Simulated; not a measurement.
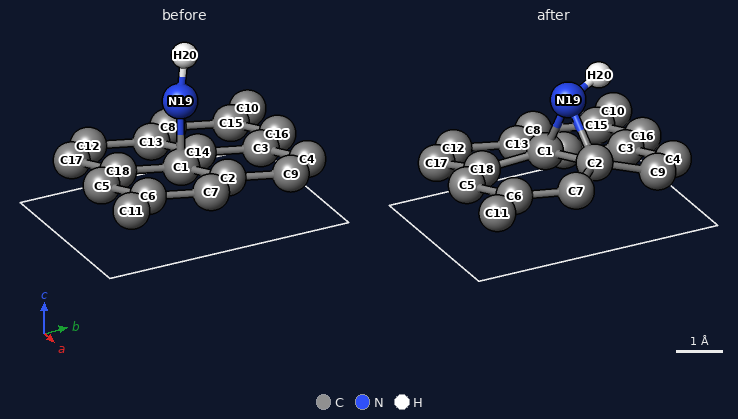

The structure of a slab of composition HC$_{18}$N before (left) and after (right) a relaxation, at one scale.

The picture is a ball-and-stick view of the cell of the calculation, outlined in the plane, without the vacuum (origin shifted), seen slightly off an axis.

It is NH on graphene monolayer, set down by a guess. The run was meant to prepare an end point of a later path (molecule hop) calculation, from a guessed geometry; whether the relaxed structure still is that end point isn't judged here.

The calculation used DFT PBE, scalar-relativistic, plane waves, PAW.

Input file:
```yaml
crystal:
  lattice:
    - [7.398, 0.0, 0.0]
    - [-3.699, 6.406856, 0.0]
    - [0.0, 0.0, 12.0]
  atoms:
    - { symbol: C, position: [0.0, 0.0, 0.0833333] }
    - { symbol: C, position: [0.2222222, 0.1111111, 0.0833333] }
    - { symbol: C, position: [0.0, 0.3333333, 0.0833333] }
    - { symbol: C, position: [0.2222222, 0.4444444, 0.0833333] }
    - { symbol: C, position: [0.0, 0.6666667, 0.0833333] }
    - { symbol: C, position: [0.2222222, 0.7777778, 0.0833333] }
    - { symbol: C, position: [0.3333333, 0.0, 0.0833333] }
    - { symbol: C, position: [0.5555556, 0.1111111, 0.0833333] }
    - { symbol: C, position: [0.3333333, 0.3333333, 0.0833333] }
    - { symbol: C, position: [0.5555556, 0.4444444, 0.0833333] }
    - { symbol: C, position: [0.3333333, 0.6666667, 0.0833333] }
    - { symbol: C, position: [0.5555556, 0.7777778, 0.0833333] }
    - { symbol: C, position: [0.6666667, 0.0, 0.0833333] }
    - { symbol: C, position: [0.8888889, 0.1111111, 0.0833333] }
    - { symbol: C, position: [0.6666667, 0.3333333, 0.0833333] }
    - { symbol: C, position: [0.8888889, 0.4444444, 0.0833333] }
    - { symbol: C, position: [0.6666667, 0.6666667, 0.0833333] }
    - { symbol: C, position: [0.8888889, 0.7777778, 0.0833333] }
    - { symbol: "N", position: [0.0047651, -0.0066854, 0.2075] }
    - { symbol: H, position: [0.0182104, 0.0069024, 0.2933333] }
basis:
  ecutwfc: 420.0
kpoints:
  mp_grid: { grid: [2, 2, 1] }
hamiltonian:
  xc: pbe
scf:
  occupations: { method: gaussian, width: 0.05 }
  lower_state_search: "off"
relax:
  f_tol: 0.03
  max_steps: 60
  adjacent_minimum: "off"
```

Run as
```bash
dft run input.yaml --threads 1 --pin off --max-ram 3072MiB --backend cpu --events-out ev --progress --plain --runs-dir out
```

**Summarise the run.**

The largest move relative to the structure's centre is that of H20, 1.13 Å at 64° to the normal (−c side). By element the largest moves are H 1.13 Å, N 0.63 Å, C 0.36 Å. The cell stays as it was. Near-neighbour distances that change, for instance: C2–N19 2.041 → 1.493 Å, C18–N19 2.032 → 2.464 Å, C1–C2 1.424 → 1.517 Å, C1–C14 1.424 → 1.465 Å. New near contacts form: C2–N19 (2.04 → 1.49 Å). Bond angles that change, for instance: C1–N19–H20 173.5° → 107.6°, C2–C1–N19 88.8° → 59.5°, C18–C1–N19 88.4° → 112.6°. Over 14 geometry steps the energy falls by 3.393 eV per cell of the calculation. The largest force component goes from 2.9 to 0.011 eV/Å. Cost: 54 s on 1 thread of Intel(R) Xeon(R) Platinum 8488C (Sapphire Rapids) (shared host), peak memory 0.71 GiB.

Limits of the set-up: the periodic images lie only 7.4 Å apart, so the values are limited by the cell's size.
